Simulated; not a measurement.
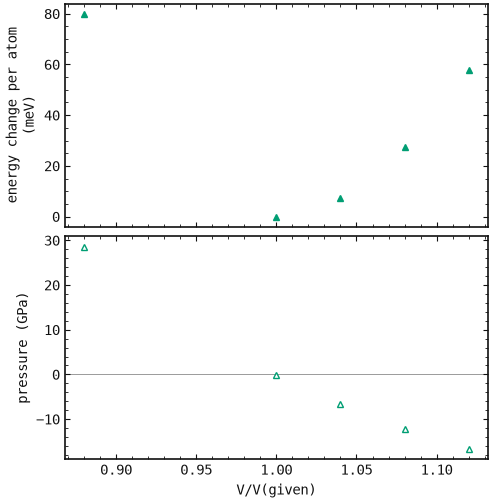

Plotted: energy change per atom and pressure against V/V(given) for B, space group Fd-3m (No. 227).

The given structure:
```yaml
crystal:
  lattice:
    - [0.00000, 2.02718, 2.02718]
    - [2.02718, 0.00000, 2.02718]
    - [2.02718, 2.02718, 0.00000]
  atoms:
    - { symbol: B, position: [0.12500, 0.12500, 0.12500] }
    - { symbol: B, position: [0.87500, 0.87500, 0.87500] }
```

Computed with an electronic-structure code: plane-wave DFT, scalar-relativistic PAW made under PBE with cores redone for the functional, no dispersion; the given relaxed cell is scaled uniformly, energy at zero smearing counts from the unscaled cell, pressure at the given Fermi-Dirac smearing is positive in compression. Level: r2SCAN, no spin polarisation.

```json
{"setting": "wave cutoff", "value": "500 eV"}
{"setting": "smearing width", "value": "0.1 eV"}
{"setting": "k mesh", "value": "15×15×15"}
```

V(given) is 8.33 Å³/atom.

The points at V/V(given) 0.92 and 0.96 are left out of the plot. What values does the calculation give there?

| V/V(given) | energy change per atom (meV) | pressure (GPa) |
| --- | --- | --- |
| 0.92 | 32.86 | 17.24 |
| 0.96 | 7.45 | 7.79 |

Time and hardware: 7 timed runs behind this (r2SCAN equation of state; inputs of 2 atoms) took 3.2 to 5.9 s of wall time each (median 4.1 s), on one thread of Intel Xeon Platinum 8259CL (Skylake/Cascade Lake). The hosts were shared with other jobs. The program was a development build.
